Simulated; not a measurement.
# NdBr₃: what the fields show

```yaml
crystal:
  lattice:
    - [5.77910, 0.00000, 0.00000]
    - [0.00000, 5.77910, 0.00000]
    - [0.00000, 0.00000, 11.55821]
  atoms:
    - { symbol: Nd, position: [0.00000, 0.00000, 0.00000] }
    - { symbol: Br, position: [0.50000, 0.00000, 0.00000] }
    - { symbol: Br, position: [0.00000, 0.00000, 0.25000] }
    - { symbol: Br, position: [0.00000, 0.50000, 0.00000] }
    - { symbol: Nd, position: [0.00000, 0.00000, 0.50000] }
    - { symbol: Br, position: [0.50000, 0.00000, 0.50000] }
    - { symbol: Br, position: [0.00000, 0.00000, 0.75000] }
    - { symbol: Br, position: [0.00000, 0.50000, 0.50000] }
```

Space group Pm-3m; started from the ReO3 prototype, which need not be the ambient phase; the SCF solution may not be the lowest one; Hubbard U of 6 eV on Nd f only; spin-polarised.

Computed with an electronic-structure code, DFT PBE+U, scalar-relativistic, plane waves, PAW.

In a PAW calculation such maps are meaningful between the atoms, not at the nuclei.

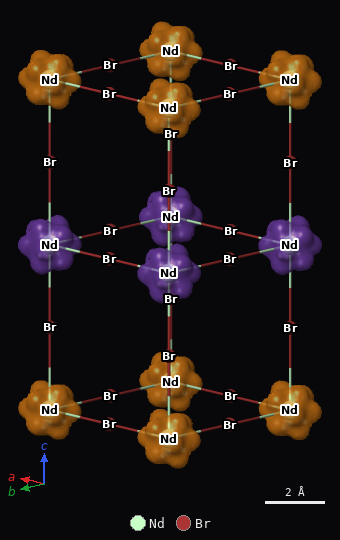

Figure 1. Isosurfaces of the spin density at +0.1 (orange) and −0.1 e/Å³ (purple), seen at an oblique angle. Sticks mark near contacts.

> Describe the spin distribution.

The largest spin moments sit on Nd: +3.0 μB and −3.0 μB in one cell of 8 atoms: antiferromagnetic in this solution, which needn't be the ground state, with some nearest magnetic neighbours parallel and some opposed. The cell of the calculation (8 atoms) carries 0.0 μB of net spin moment.

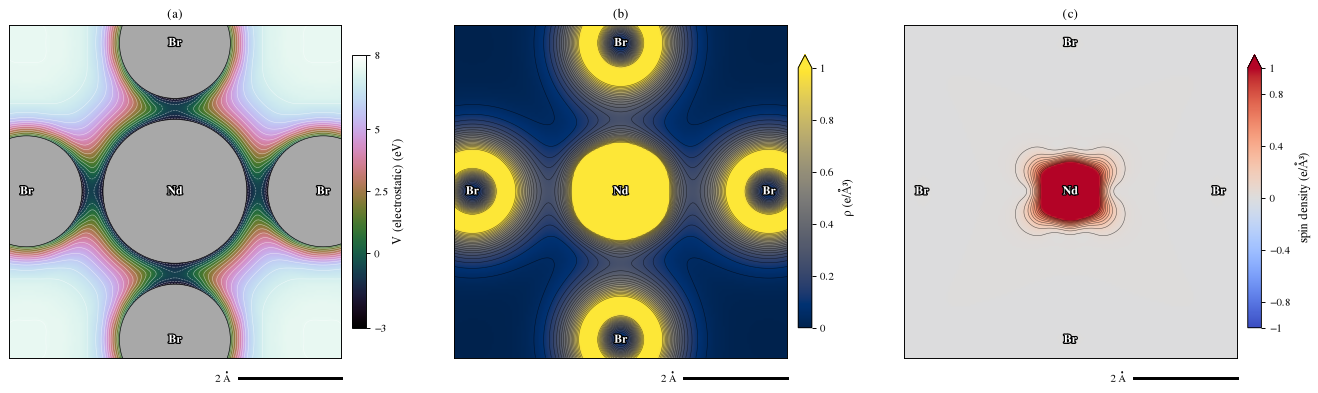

Figure 2. (a) electrostatic potential (local pseudopotential plus Hartree) felt by an electron; (b) valence pseudo-density; (c) magnetisation density (up minus down) on the (001) plane of the cell of the magnetic structure. Grey discs cover the atomic cores in the potential map.

> Interpret the plot.

The section cuts through Nd and Br sites. Nd–Br (2.89 Å): ρ at the midpoint is about 0.27 e/Å³. Between the atoms the lowest density in this plane is 0.003 e/Å³.

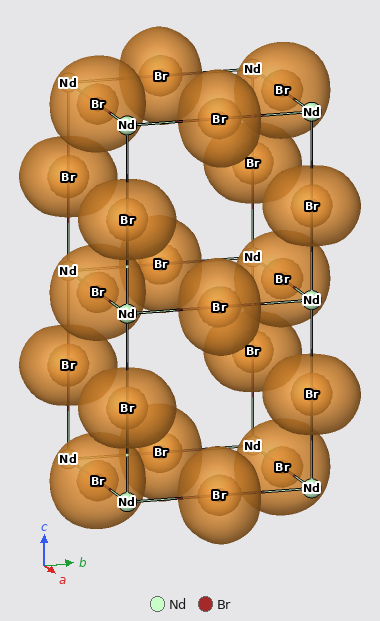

Figure 3. Isosurface of the electron localisation function at 0.7 (orange), seen slightly off an axis. Core shells and regions of very low density are left out. Sticks mark near contacts.

> What do the ELF domains correspond to?

The ELF exceeds this value in six regions wrapped around Br (the valence shell of each), counted in one cell of 8 atoms. Regions shared between cells count once. Profiles from the grid: Nd–Br (2.89 Å): the ELF is about 0.20 at the midpoint; no shared electron pair shows on this line.

The PBE+U single point behind this (8 atoms in its input) needed 29 s of wall time on 2 threads of Arm Neoverse V2, with a peak memory of 1.1 GiB. Launch command: `dft run input.yaml --threads 2 --pin off --max-ram 2662MiB --backend cpu --events-out ev --progress --plain --runs-dir out`. The host was shared, and the program was a development build.
